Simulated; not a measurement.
**What a change does: single-point calculation on C**

System: C (9 atoms in the cell).
Method of run 1: DFT PBE, scalar-relativistic, plane waves, PAW, spin-polarised.

The structure was made by a generator, so it may or may not be a known phase. Text and figures count atoms from 1; the logs count them from 0 in places.

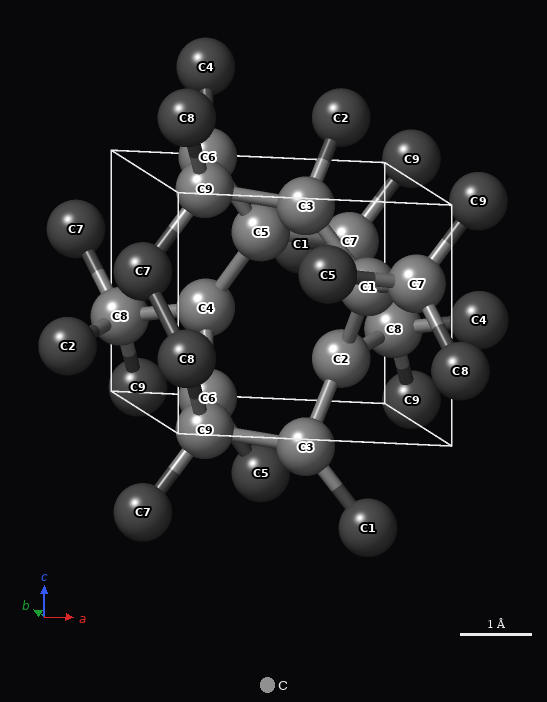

The input geometry (ball-and-stick view of the cell of the calculation, seen slightly off an axis; neighbours outside the cell are drawn fainter; atoms are numbered from 1 in the order of the input). Near neighbours in the crystal (not all of them lie inside the picture): C has 3 C at 1.45 to 1.46 Å; C has 4 C at 1.45 to 1.47 Å.

Input file, run 1:
```yaml
crystal:
  lattice:
    - [4.05824922, 0.0, 0.0]
    - [-2.02912461, 3.51454692, 0.0]
    - [0.0, 0.0, 3.46918863]
  atoms:
    - { symbol: C, position: [0.76399633, 0.28764899, 0.59769146], spin: 1.0 }
    - { symbol: C, position: [0.71235101, 0.47634734, 0.26435812], spin: 1.0 }
    - { symbol: C, position: [0.52365266, 0.23600367, 0.93102479], spin: 1.0 }
    - { symbol: C, position: [0.28764899, 0.76399633, 0.40230854], spin: 1.0 }
    - { symbol: C, position: [0.47634734, 0.71235101, 0.73564188], spin: 1.0 }
    - { symbol: C, position: [0.23600367, 0.52365266, 0.06897521], spin: 1.0 }
    - { symbol: C, position: [0.87097211, 0.0, 0.66666667], spin: 1.0 }
    - { symbol: C, position: [0.0, 0.87097211, 0.33333333], spin: 1.0 }
    - { symbol: C, position: [0.12902789, 0.12902789, 0.0], spin: 1.0 }
basis:
  ecutwfc: 420
kpoints:
  mp_grid: { grid: [6, 6, 6] }
hamiltonian:
  xc: pbe
scf:
  occupations: { method: gaussian, width: 0.1 }
  lower_state_search: "off"
output:
  forces: true
  stress: true
  eigenvalues: true
  populations: true
magnetization:
  spin_polarized: true
```

Launched with:
```bash
dft run input.yaml --threads 1 --pin off --max-ram 2560MiB --backend cpu --events-out ev --progress --plain --runs-dir out
```

Hardware: 1 thread of Arm Neoverse V1, 24 GiB of memory available, shared host.

Output, shortened to warnings, some set-up lines, iterations and results (run 1):
```
WARN: the starting moments were not kept: the SCF closed with an absolute magnetisation of 3.2e-7 μB, where they sum to 9 μB in size (9 sites). That is at most 0.1 of that sum. Measured as dr2_m measures the in/out step, that magnetisation stands 8.5e-15 eV from none, at or under the dr2_threshold of 1.0e-7 eV: it is no larger than a step whose dr2_m would equal this threshold. The system may …
Basis set: ecut = 420 eV, 947 PW (Γ), exchange–correlation on 60×60×48 points (8 copies of the dense FFT grid, shifted against one another)
Symmetry: 6 space group operations
k-points: 34 of 216 (time reversal used)
Initial density: superposition of atomic densities (chi_scale 0.1, normalization cell)
[...]
SCF iter   1: F=—  HF=-2243.760905 eV  |F-HF|=—  |Δ(HF+E_count)|=         —  Δρ=1.41e-1 (↑9.09e-2 ↓1.41e-1)  dr2=8.74e0  dr2_m=3.65e0  M=1.434 μB ∫|m|=1.434 μB  β_m=0.30  …
SCF iter   2: F=—  HF=-2244.083299 eV  |F-HF|=—  |Δ(HF+E_count)|=   3.22e-1  Δρ=1.04e-1 (↑6.72e-2 ↓1.04e-1)  dr2=5.13e0  dr2_m=1.94e0  M=1.115 μB ∫|m|=1.115 μB  β_m=0.30  …
SCF iter   3: F=—  HF=-2242.856816 eV  |F-HF|=—  |Δ(HF+E_count)|=    1.23e0  Δρ=4.87e-2 (↑4.85e-2 ↓4.87e-2)  dr2=9.01e-2  dr2_m=1.03e0  M=0.858 μB ∫|m|=0.858 μB  β_m=0.30  …
SCF iter   4: F=—  HF=-2243.345301 eV  |F-HF|=—  |Δ(HF+E_count)|=   4.88e-1  Δρ=3.73e-2 (↑3.67e-2 ↓3.73e-2)  dr2=5.48e-2  dr2_m=5.95e-1  M=0.606 μB ∫|m|=0.606 μB  β_m=0.30  …
SCF iter   5: F=—  HF=-2243.652169 eV  |F-HF|=—  |Δ(HF+E_count)|=   3.07e-1  Δρ=2.75e-2 (↑2.72e-2 ↓2.75e-2)  dr2=3.43e-3  dr2_m=3.37e-1  M=0.437 μB ∫|m|=0.437 μB  β_m=0.30  …
[... 5 lines ...]
SCF iter  11: F=—  HF=-2243.975082 eV  |F-HF|=—  |Δ(HF+E_count)|=   7.23e-5  Δρ=2.21e-5 (↑1.50e-5 ↓2.21e-5)  dr2=7.45e-8  dr2_m=1.33e-7  M=0.000 μB ∫|m|=0.000 μB  β_m=0.96  …
SCF iter  12: F=-2243.975082 eV  HF=-2243.975082 eV  |F-HF|=4.88e-9  |Δ(HF+E_count)|=   1.72e-7  Δρ=3.32e-6 (↑3.19e-6 ↓3.32e-6)  dr2=2.87e-9  dr2_m=3.88e-9  M=-0.000 μB …
SCF iter  13: F=-2243.975082 eV  HF=-2243.975082 eV  |F-HF|=1.51e-10  |Δ(HF+E_count)|=   5.75e-9  Δρ=5.24e-7 (↑5.24e-7 ↓4.39e-7)  dr2=2.04e-10  dr2_m=4.45e-11  M=-0.000 μB …
SCF iter  14: F=-2243.975082 eV  HF=-2243.975082 eV  |F-HF|=3.18e-12  |Δ(HF+E_count)|=  1.89e-10  Δρ=8.96e-8 (↑8.96e-8 ↓8.34e-8)  dr2=1.65e-11  dr2_m=1.84e-13  M=0.000 μB …
SCF 1 converged in 14 iterations: F = -2243.975082 eV  dr2 = 1.65e-11
SCF converged after 14 iterations
Magnetization: 0.0000 μB (18.0000 up, 18.0000 down)
Absolute magnetization: 0.0000 μB (∫|ρ↑−ρ↓|, with the PAW one-centre terms)
Spin contamination: 0.0000 ħ² per cell (⟨S²⟩ above its minimum at these occupations)
Per-site moments (μB) at R_I (Å): [(-4.988087792635082e-9, 0.5999326833865147), (-4.988087846890145e-9, 0.5999326833865147), (-4.9880878475317415e-9, 0.599932683386515), (-4.988087787773964e-9, 0.5999326833865148), (-4.988087748715056e-9, 0.5999326833865147), (-4.988087839104073e-9, …
Free energy (F): -2243.975082 eV
Harris-Foulkes:  -2243.975082 eV  (|F-HF|=3.18e-12)
Internal energy: -2243.968957 eV  (E = F + TS)
E sigma→0 (E₀):  -2243.972019 eV
Entropy (-TS):   -0.006125 eV (-0.681 meV/atom)
Fermi energy:    14.806985 eV
--- Per-component energies (eV) ---
  E_band       = 167.508575
  E_kinetic    = 853.648627
  E_local      = -612.116333  (includes V_loc(G=0)·N_el)
  E_nonlocal   = 250.959000
  E_hartree    = 143.669220
  E_xc         = -443.714345
  E_vxc        = -551.115019  (∫ρ·V_xc dr)
  E_paw        = -894.146445  (= ΣΔE_a)
  E_vpaw       = -61.206165  (= ΣTr[D̂ρ^β])
  E_aug_tail   = 0.000063  (compensation charges beyond the density's cutoff)
  E_ewald      = -1542.268743
  E_smearing   = -0.006125  (= −TS)
  E_closure    = -0.000000  (closes the sum)
  Σ components = -2243.975082   (vs F -2243.975082, Δ=0.00e0)
--- Forces (eV/Å), atoms counted from 1 ---
  atom   1  C     -2.25240784    -0.56445311    -0.42142554
  atom   2  C      1.61503465    -1.66841585    -0.42142554
  atom   3  C      0.63737318     2.23286896    -0.42142554
  atom   4  C      0.63737318    -2.23286896     0.42142554
  atom   5  C     -2.25240784     0.56445311     0.42142554
  atom   6  C      1.61503465     1.66841585     0.42142554
  atom   7  C      0.24814955    -0.00000000     0.00000000
  atom   8  C     -0.12407478     0.21490382     0.00000000
  atom   9  C     -0.12407478    -0.21490382     0.00000000
  max |Σ_I F_I| component: 5.27e-16 eV/Å
--- Stress (GPa, compression-positive) ---
       74.118583       0.000000       0.000000
        0.000000      74.118583       0.000000
        0.000000       0.000000      68.818004
  P = ⅓ Tr σ = 72.3517 GPa (723.517 kbar)
--- Löwdin populations: 9 sites ---
  site symbol       q [e]    m [muB]
     0      C      3.9739     0.0000
     1      C      3.9739     0.0000
     2      C      3.9739     0.0000
     3      C      3.9739     0.0000
     4      C      3.9739     0.0000
     5      C      3.9739     0.0000
     6      C      3.9803     0.0000
[...]
```

The input of run 2 differs as follows (lines with − go, lines with + come):
```diff
-    - [4.05824922, 0.0, 0.0]
-    - [-2.02912461, 3.51454692, 0.0]
-    - [0.0, 0.0, 3.46918863]
+    - [4.287307077, 0.0, 0.0]
+    - [-2.1436535385, 3.7129168425, 0.0]
+    - [0.0, 0.0, 3.6305120249]
-    - { symbol: C, position: [0.76399633, 0.28764899, 0.59769146], spin: 1.0 }
-    - { symbol: C, position: [0.71235101, 0.47634734, 0.26435812], spin: 1.0 }
-    - { symbol: C, position: [0.52365266, 0.23600367, 0.93102479], spin: 1.0 }
-    - { symbol: C, position: [0.28764899, 0.76399633, 0.40230854], spin: 1.0 }
-    - { symbol: C, position: [0.47634734, 0.71235101, 0.73564188], spin: 1.0 }
-    - { symbol: C, position: [0.23600367, 0.52365266, 0.06897521], spin: 1.0 }
-    - { symbol: C, position: [0.87097211, 0.0, 0.66666667], spin: 1.0 }
-    - { symbol: C, position: [0.0, 0.87097211, 0.33333333], spin: 1.0 }
-    - { symbol: C, position: [0.12902789, 0.12902789, 0.0], spin: 1.0 }
+    - { symbol: C, position: [0.72210388, 0.2546993564, 0.5526911537], spin: 1.0 }
+    - { symbol: C, position: [0.7453006436, 0.4674045235, 0.2193578204], spin: 1.0 }
+    - { symbol: C, position: [0.5325954765, 0.27789612, 0.886024487], spin: 1.0 }
+    - { symbol: C, position: [0.2546993564, 0.72210388, 0.4473088463], spin: 1.0 }
+    - { symbol: C, position: [0.4674045235, 0.7453006436, 0.7806421796], spin: 1.0 }
+    - { symbol: C, position: [0.27789612, 0.5325954765, 0.113975513], spin: 1.0 }
+    - { symbol: C, position: [0.8557462434, 0.0, 0.6666666667], spin: 1.0 }
+    - { symbol: C, position: [0.0, 0.8557462434, 0.3333333333], spin: 1.0 }
+    - { symbol: C, position: [0.1442537566, 0.1442537566, 0.0], spin: 1.0 }
```

How does run 2 compare with run 1?

With the same functional and potentials, run 2 lies 345.1 meV per atom lower. The pressure goes from 72.35 to 0.10 GPa. The largest force goes from 2.360 to 0.006 eV/Å. The volume per atom goes from 5.50 to 6.42 Å³. The SCF takes 13 iterations against 14. The plane waves at Γ go from 947 to 1135.

Output, shortened to warnings, some set-up lines, iterations and results (run 2):
```
WARN: the starting moments were not kept: the SCF closed with an absolute magnetisation of 4.0e-6 μB, where they sum to 9 μB in size (9 sites). That is at most 0.1 of that sum. Measured as dr2_m measures the in/out step, that magnetisation stands 2.5e-12 eV from none, at or under the dr2_threshold of 1.0e-7 eV: it is no larger than a step whose dr2_m would equal this threshold. The system may …
Basis set: ecut = 420 eV, 1135 PW (Γ), exchange–correlation on 60×60×50 points (8 copies of the dense FFT grid, shifted against one another)
Symmetry: 6 space group operations
k-points: 34 of 216 (time reversal used)
Initial density: superposition of atomic densities (chi_scale 0.1, normalization cell)
[...]
SCF iter   1: F=—  HF=-2245.885270 eV  |F-HF|=—  |Δ(HF+E_count)|=         —  Δρ=1.19e-1 (↑7.83e-2 ↓1.19e-1)  dr2=6.22e0  dr2_m=3.45e0  M=1.283 μB ∫|m|=1.284 μB  β_m=0.30  …
SCF iter   2: F=—  HF=-2246.600608 eV  |F-HF|=—  |Δ(HF+E_count)|=   7.15e-1  Δρ=8.81e-2 (↑5.78e-2 ↓8.81e-2)  dr2=3.67e0  dr2_m=1.85e0  M=0.967 μB ∫|m|=0.968 μB  β_m=0.30  …
SCF iter   3: F=—  HF=-2246.018649 eV  |F-HF|=—  |Δ(HF+E_count)|=   5.82e-1  Δρ=4.39e-2 (↑4.36e-2 ↓4.39e-2)  dr2=7.07e-2  dr2_m=9.82e-1  M=0.726 μB ∫|m|=0.726 μB  β_m=0.30  …
SCF iter   4: F=—  HF=-2246.490209 eV  |F-HF|=—  |Δ(HF+E_count)|=   4.72e-1  Δρ=3.34e-2 (↑3.30e-2 ↓3.34e-2)  dr2=4.41e-2  dr2_m=5.65e-1  M=0.493 μB ∫|m|=0.494 μB  β_m=0.30  …
SCF iter   5: F=—  HF=-2246.782410 eV  |F-HF|=—  |Δ(HF+E_count)|=   2.92e-1  Δρ=2.43e-2 (↑2.42e-2 ↓2.43e-2)  dr2=1.44e-3  dr2_m=3.11e-1  M=0.360 μB ∫|m|=0.361 μB  β_m=0.30  …
SCF iter   6: F=—  HF=-2246.913547 eV  |F-HF|=—  |Δ(HF+E_count)|=   1.31e-1  Δρ=1.80e-2 (↑1.79e-2 ↓1.80e-2)  dr2=7.96e-4  dr2_m=1.70e-1  M=0.277 μB ∫|m|=0.278 μB  β_m=0.30  …
SCF iter   7: F=—  HF=-2246.988533 eV  |F-HF|=—  |Δ(HF+E_count)|=   7.50e-2  Δρ=1.36e-2 (↑1.36e-2 ↓1.35e-2)  dr2=9.07e-5  dr2_m=9.71e-2  M=0.193 μB ∫|m|=0.196 μB  β_m=0.30  …
SCF iter   8: F=—  HF=-2247.029067 eV  |F-HF|=—  |Δ(HF+E_count)|=   4.05e-2  Δρ=1.02e-2 (↑1.02e-2 ↓1.02e-2)  dr2=6.19e-5  dr2_m=5.54e-2  M=0.133 μB ∫|m|=0.137 μB  β_m=0.65  …
SCF iter   9: F=—  HF=-2247.080566 eV  |F-HF|=—  |Δ(HF+E_count)|=   5.15e-2  Δρ=7.42e-4 (↑7.42e-4 ↓7.41e-4)  dr2=5.64e-6  dr2_m=2.90e-4  M=-0.000 μB ∫|m|=0.009 μB  β_m=0.76  …
SCF iter  10: F=—  HF=-2247.080856 eV  |F-HF|=—  |Δ(HF+E_count)|=   2.89e-4  Δρ=2.41e-4 (↑2.37e-4 ↓2.41e-4)  dr2=1.40e-6  dr2_m=3.00e-5  M=0.004 μB ∫|m|=0.007 μB  β_m=0.88  …
SCF iter  11: F=—  HF=-2247.080899 eV  |F-HF|=—  |Δ(HF+E_count)|=   4.38e-5  Δρ=2.24e-5 (↑2.14e-5 ↓2.24e-5)  dr2=5.83e-8  dr2_m=2.39e-7  M=0.000 μB ∫|m|=0.001 μB  β_m=0.94  …
SCF iter  12: F=-2247.080900 eV  HF=-2247.080900 eV  |F-HF|=5.02e-9  |Δ(HF+E_count)|=   3.67e-7  Δρ=2.36e-6 (↑2.36e-6 ↓1.74e-6)  dr2=4.70e-9  dr2_m=1.25e-9  M=-0.000 μB …
SCF iter  13: F=-2247.080900 eV  HF=-2247.080900 eV  |F-HF|=3.97e-10  |Δ(HF+E_count)|=   6.61e-9  Δρ=5.41e-7 (↑5.41e-7 ↓4.80e-7)  dr2=5.33e-10  dr2_m=1.56e-11  M=-0.000 μB …
SCF 1 converged in 13 iterations: F = -2247.080900 eV  dr2 = 5.33e-10
SCF converged after 13 iterations
Magnetization: -0.0000 μB (18.0000 up, 18.0000 down)
Absolute magnetization: 0.0000 μB (∫|ρ↑−ρ↓|, with the PAW one-centre terms)
Spin contamination: 0.0000 ħ² per cell (⟨S²⟩ above its minimum at these occupations)
Per-site moments (μB) at R_I (Å): [(-2.8510409293044473e-7, 0.6139645288055), (-2.8510409291439435e-7, 0.6139645288054999), (-2.851040929237464e-7, 0.6139645288054999), (-2.8510409292766307e-7, 0.6139645288054999), (-2.8510409295269957e-7, 0.6139645288054999), (-2.8510409291907654e-7, …
Free energy (F): -2247.080900 eV
Harris-Foulkes:  -2247.080900 eV  (|F-HF|=3.97e-10)
Internal energy: -2247.075274 eV  (E = F + TS)
E sigma→0 (E₀):  -2247.078087 eV
Entropy (-TS):   -0.005626 eV (-0.625 meV/atom)
Fermi energy:    12.003422 eV
--- Per-component energies (eV) ---
  E_band       = 97.019069
  E_kinetic    = 810.872245
  E_local      = -686.844702  (includes V_loc(G=0)·N_el)
  E_nonlocal   = 241.584678
  E_hartree    = 162.216983
  E_xc         = -432.080927
  E_vxc        = -535.823327  (∫ρ·V_xc dr)
  E_paw        = -890.847416  (= ΣΔE_a)
  E_vpaw       = -57.203547  (= ΣTr[D̂ρ^β])
  E_aug_tail   = 0.000065  (compensation charges beyond the density's cutoff)
  E_ewald      = -1451.976199
  E_smearing   = -0.005626  (= −TS)
  E_closure    = -0.000000  (closes the sum)
  Σ components = -2247.080900   (vs F -2247.080900, Δ=0.00e0)
--- Forces (eV/Å), atoms counted from 1 ---
  atom   1  C      0.00259336    -0.00028703    -0.00188675
  atom   2  C     -0.00104811     0.00238942    -0.00188675
  atom   3  C     -0.00154525    -0.00210240    -0.00188675
  atom   4  C     -0.00154525     0.00210240     0.00188675
  atom   5  C      0.00259336     0.00028703     0.00188675
  atom   6  C     -0.00104811    -0.00238942     0.00188675
  atom   7  C     -0.00611834     0.00000000    -0.00000000
  atom   8  C      0.00305917    -0.00529864     0.00000000
  atom   9  C      0.00305917     0.00529864     0.00000000
  max |Σ_I F_I| component: 4.63e-16 eV/Å
--- Stress (GPa, compression-positive) ---
        0.162144      -0.000000       0.000000
        0.000000       0.162144       0.000000
        0.000000       0.000000      -0.029342
  P = ⅓ Tr σ = 0.0983 GPa (0.983 kbar)
--- Löwdin populations: 9 sites ---
  site symbol       q [e]    m [muB]
     0      C      3.9739    -0.0000
     1      C      3.9739    -0.0000
     2      C      3.9739    -0.0000
     3      C      3.9739    -0.0000
     4      C      3.9739    -0.0000
     5      C      3.9739    -0.0000
     6      C      3.9810     0.0000
[...]
```

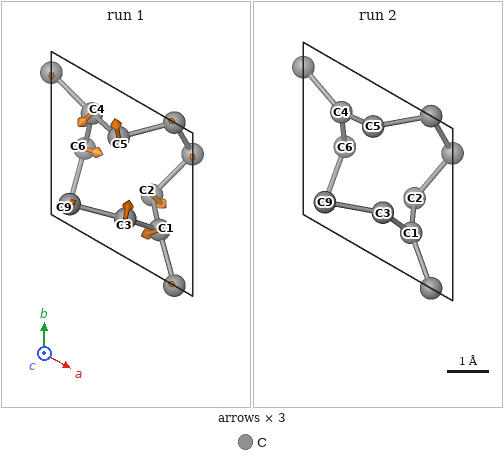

The two input geometries at one scale (ball-and-stick view of the cell of the calculation, along the c axis). The orange arrows on the first give the shifts of the atoms relative to the cell, with their mean removed, magnified 3 times. The largest moves relative to the cell, 0.23 Å, are those of C atoms. (The mean shift of all atoms is removed.) The drawn cell changes as follows: a = b 4.058 → 4.287 Å (+5.6 %), c 3.469 → 3.631 Å (+4.7 %); the volume changes by +16.8 %. Among the contacts that change: C–C 1.470 → 1.616 Å, C–C 1.454 → 1.522 Å, C–C 1.459 → 1.488 Å.

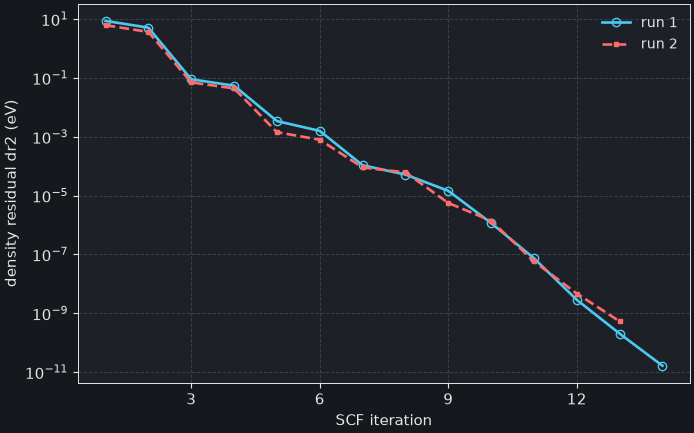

Convergence of the two runs: density residual dr2 against the SCF iteration. Run 1 takes 14 iterations in all, and run 2 takes 13.

The two runs side by side:

| quantity | run 1 | run 2 |
| --- | --- | --- |
| outcome | converged | converged |
| free energy per atom (eV) | −249.3306 | −249.6757 |
| energy per atom, smearing taken to zero (eV) | −249.3302 | −249.6753 |
| gap on the mesh (eV) | 0.00 | 0.00 |
| net moment of the cell (μB) | 0.00 | 0.00 |
| absolute moment of the cell (μB) | 0.00 | 0.00 |
| pressure (GPa) | 72.35 | 0.10 |
| volume per atom (Å³) | 5.50 | 6.42 |
| largest force (eV/Å) | 2.360 | 0.006 |
| SCF iterations | 14 | 13 |
| irreducible k-points | 34 | 34 |
| plane waves at Γ | 947 | 1135 |
| wall time (shared host) | 23 s | 25 s |

For both runs: Warnings: starting moments were lost or changed. For run 1: The cell is under a pressure of 72 GPa at this level, so it is not at its volume of zero pressure.
